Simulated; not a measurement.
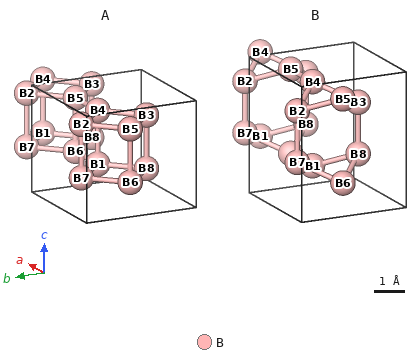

Two geometries of solid B (a generated structure, set up in P4_2/mmc), drawn at one scale. One is the start of a relaxation, the other its converged end. A ball-and-stick model of the cell of the calculation, repeated 2 × 1 × 1 with one cell outlined, seen from a free direction.

Level of theory: DFT PBE, scalar-relativistic, plane waves, PAW. (plane-wave cutoff 420 eV; k-point mesh 10 × 10 × 8; occupations gaussian; smearing width 0.1 eV; no spin polarisation; cell and atoms relaxed; force threshold 0.01 eV/Å; at most 80 steps)

Q: Which of the two is the end point?

A: Structure A is the relaxed one. After 9 accepted moves (14 points after the start) the energy has fallen by 267 meV per atom. The largest force component goes from 0.25 to 0.00019 eV/Å. Pressure: −0.25 GPa at the start and 0.00 GPa at the end. The line search rejected the trial steps at points 7, 8, 10 of the run, counted from 0. The SCF was repeated twice at an unchanged geometry on a basis and grid sized afresh for the cell, which shifted the energy by 0.8 meV per atom at most. The largest moves relative to the cell, 0.23 Å, are those of 8 atoms (B1, B2, B3, B4 and others). B5 goes along −c. Cell: a = b 4.010 → 4.203 Å (+4.8 %), c 4.855 → 3.824 Å (−21.2 %). Volume −13.5 %. Some distances before and after: B1–B4 3.012 → 1.912 Å, B1–B4 (another image) 1.843 → 1.912 Å, B1–B6 1.674 → 1.710 Å, B1–B7 1.752 → 1.763 Å. New near contacts form: B1–B4 (3.01 → 1.91 Å), B2–B7 (3.01 → 1.91 Å), B3–B8 (3.01 → 1.91 Å), B5–B6 (3.01 → 1.91 Å). Among the angles between lasting bonds that change: B4–B1–B7 109.5° → 90.0°, B7–B1–B8 83.6° → 90.0°, B6–B1–B7 131.8° → 135.0°. The space group (tolerance 0.01 Å) goes from P4_2/mmc (No. 131) to P4/mmm (No. 123). The run took 2.2 min on 1 thread of Intel(R) Xeon(R) CPU @ 2.60GHz (Ice Lake) (shared host), peak memory 0.48 GiB.
